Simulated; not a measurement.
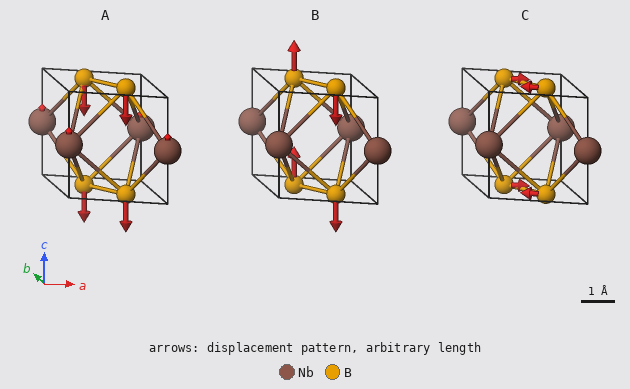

Modes of a crystal of NbB2 (a generated structure), space group P6/mmm (No. 191), at the zone centre (one member of each degenerate set). Displacements are drawn as red arrows; their common scale and sign are arbitrary. A ball-and-stick model of the cell of the calculation, seen slightly off an axis.

Theory: DFT PBE, scalar-relativistic, plane waves, PAW.

The frequencies depend somewhat on the k-mesh and the smearing.

Question: Which are infrared-active and which Raman-active?

Answer: A is A₂u, infrared-active by symmetry (470 cm⁻¹). B is B₁g, silent by symmetry (neither infrared- nor Raman-active) (543 cm⁻¹). C is E₂g, Raman-active by symmetry (786 cm⁻¹). The crystal has a centre of inversion, so no mode is both. In a metal the free carriers screen the infrared response.

Timing: the PBE phonon run behind this needed 2 min (wall time) on one thread of Arm Neoverse V1, with a peak memory of 1.1 GiB. The host was shared, so the time is rough. The program was a development build.
